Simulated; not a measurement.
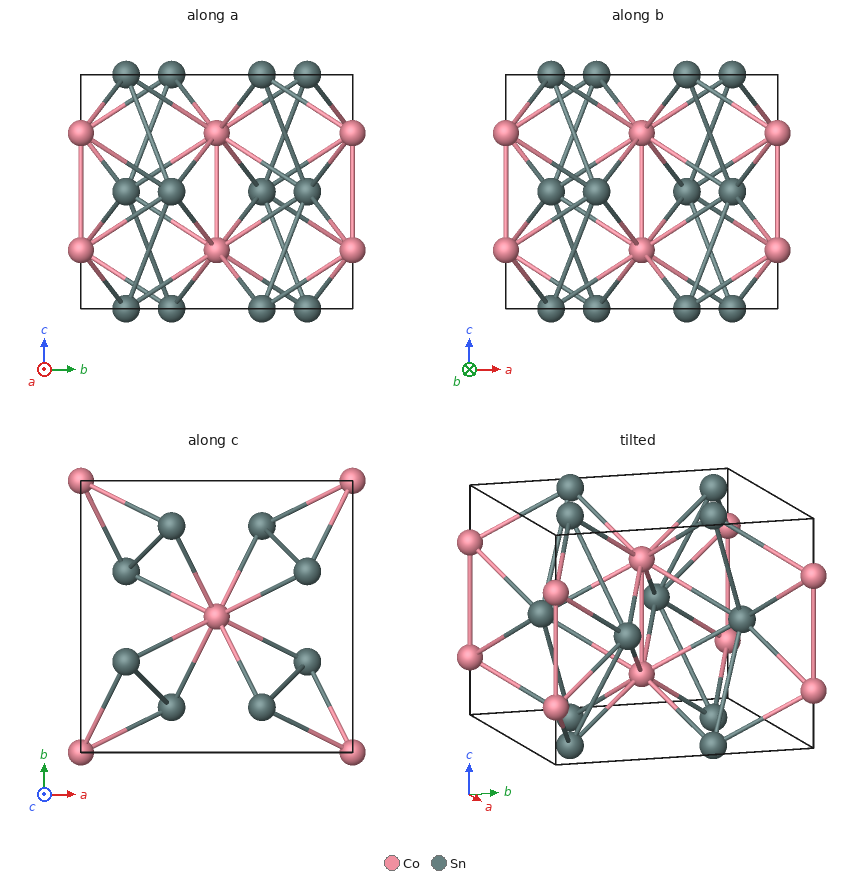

Shown here is a ball-and-stick view of the crystal, taken along the a axis, along the b axis, along the c axis and slightly off an axis. The wireframe shows the conventional unit cell.

Lattice parameters: a = 6.3820 Å, b = 6.3820 Å, c = 5.5000 Å, α = 90.000°, β = 90.000°, γ = 90.000°.

Convert the drawing into a CIF with its space group and independent sites.

Answer.
```cif
data_structure
_symmetry_space_group_name_H-M 'I 4/m c m'
_symmetry_Int_Tables_number 140
_cell_length_a 6.3820
_cell_length_b 6.3820
_cell_length_c 5.5000
_cell_angle_alpha 90.000
_cell_angle_beta 90.000
_cell_angle_gamma 90.000
_cell_volume 224.02
loop_
_atom_site_label
_atom_site_type_symbol
_atom_site_symmetry_multiplicity
_atom_site_Wyckoff_symbol
_atom_site_fract_x
_atom_site_fract_y
_atom_site_fract_z
_atom_site_occupancy
Co1 Co 4 a 0.0000 0.0000 0.2500 1
Sn1 Sn 8 h 0.1664 0.3336 0.0000 1
```

Starting structure: a random cell made by a generator, so it need not be a real form of the compound. Earlier steps of the study may have refined or changed the cell and positions. It was run through an electronic-structure code as a DFT input.

Time and hardware: a run of the PBE phonon calculation behind this took 28 min on 4 threads of Intel Xeon Platinum 8488C (Sapphire Rapids), with a peak memory of 6.5 GiB. Launch command: `dft run input.yaml --threads 4 --pin off --max-ram 8192MiB --backend cpu --events-out ev --progress --plain --runs-dir out`. The host was shared, and the program was a development build.
